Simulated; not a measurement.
System: Ge, space group Im-3m (No. 229).

Structure:
```
CELL_PARAMETERS angstrom
-1.67383 1.67383 1.67383
1.67383 -1.67383 1.67383
1.67383 1.67383 -1.67383
ATOMIC_POSITIONS crystal
Ge 0.00000 0.00000 0.00000
```

Method: plane-wave DFT, scalar-relativistic PAW made under PBE with cores redone for the functional, no dispersion; the given relaxed cell is scaled uniformly, energy at zero smearing counts from the unscaled cell, pressure at the given Fermi-Dirac smearing is positive in compression. Level: r2SCAN, no spin polarisation.

wave cutoff 500 eV; smearing width 0.1 eV; k mesh 15×15×15.

V(given) is 18.76 Å³/atom.

Describe the result: the energy change per atom against V/V(given). The V/V(given) takes the values 0.88, 0.92, 0.96, 1.00, 1.04, 1.08, 1.12.

A third-order Birch–Murnaghan fit gives V0 = 18.56 Å³/atom, B0 = 70.1 GPa and B′ = 5.2. The energy change per atom is 62.80 meV at V/V(given) 0.88 and 54.30 meV at 1.12; the lowest computed point is at V/V(given) 1.00 (0.00 meV).

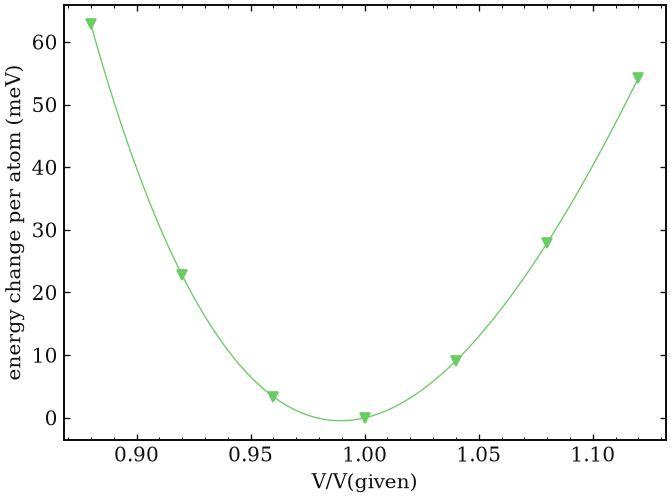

Cost: 7 timed runs behind this (r2SCAN equation of state) took 4.4 to 6.1 s of wall time each (median 4.9 s), on one thread of Intel Xeon Platinum 8259CL (Skylake/Cascade Lake). The hosts were shared, and the program was a development build.
